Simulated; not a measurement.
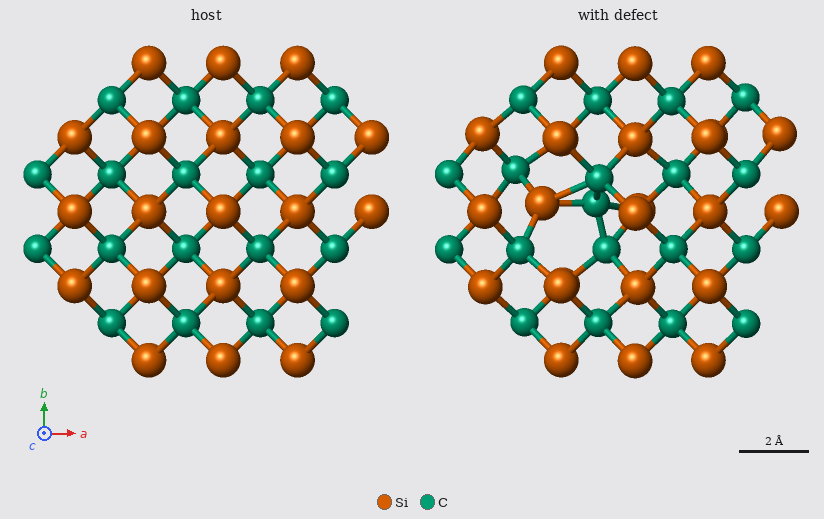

Left: perfect SiC. Right: the same region with one point defect, after relaxing the atoms in a supercell of 64 sites. A ball-and-stick model of the atoms within 5.4 Å of one point, in a slice 5.0 Å thick across the line of sight, seen along the c axis.

The calculation used an electronic-structure code, DFT, PBEsol, PAW, plane waves. Set-up: plane-wave cutoff 420 eV; k-point mesh 1 × 1 × 1; mesh shifted by (0.25, 0.25, 0.25); no spin polarisation. Fermi-Dirac smearing of 0.01 eV. The axes drawn are those of the host's conventional cell.

What kind of defect was made?

Answer. An extra carbon atom is put between the host's atoms (an interstitial).

The charge state of the cell is 0.

What does the relaxation do around it?

Answer. The C atom starts at a place that has, in the undisturbed host, about 4 C at 1.88 to 1.89 Å, 6 Si at 2.18 Å around it and ends with 2 C at 1.51 to 1.71 Å, 1 Si at 1.72 Å. Of the host's atoms, a silicon atom moves furthest from its site, by 0.63 Å. The C atom itself moves about 1.26 Å from where it was put, the exact value depending on how a shift of the host is counted.

The PBEsol relaxation behind this (65 atoms in its input) took 14 s of wall time on one NVIDIA GB300 GPU, with 8 threads of Arm Neoverse V2. The machine was shared, and the program was a development build.
